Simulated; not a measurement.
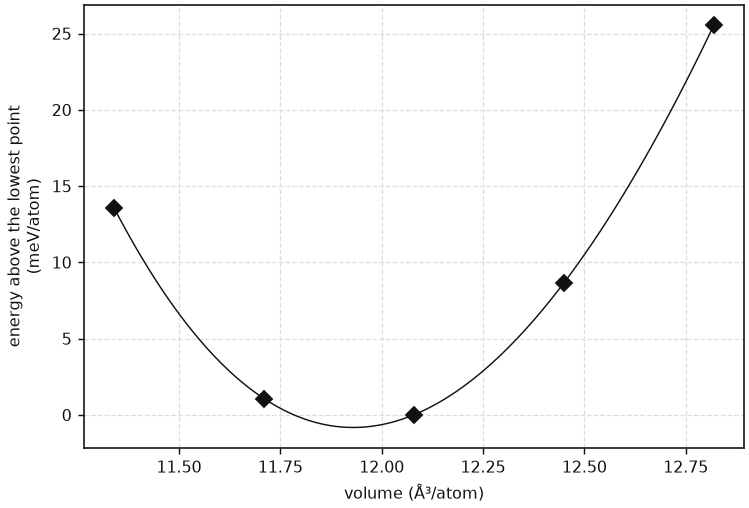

The picture above shows the energy above the lowest point against volume.

How it was computed, with a development build: equation of state of a cubic crystal from periodic Kohn-Sham density functional theory without spin, third-order Birch-Murnaghan fit to the free energies; pressure corrected for the finite basis. Level: HSE06.

For which of these solids was it computed?
A. KBr, Fm-3m (No. 225)
B. ZnO, F-43m (No. 216)
C. TiC, Fm-3m (No. 225)

B, ZnO: energy above the lowest point from 0.0 meV/atom to 25.5 meV/atom, V0 11.93 Å³/atom, B0 145 GPa. The others give: TiC, energy above the lowest point from 0.0 meV/atom to 35.6 meV/atom, V0 9.964 Å³/atom, B0 260 GPa; KBr, energy above the lowest point from 0.00 meV/atom to 8.11 meV/atom, V0 37.02 Å³/atom, B0 14.2 GPa.

For KBr, limits of the calculation: pseudopotentials made with PBE, not this functional.

For TiC, limits of the calculation: coarse k-mesh, values are not converged in k.

For ZnO, limits of the calculation: cubic model structure, not the ambient form; modest k-mesh, values are not fully converged in k; pseudopotentials made with PBE, not this functional.
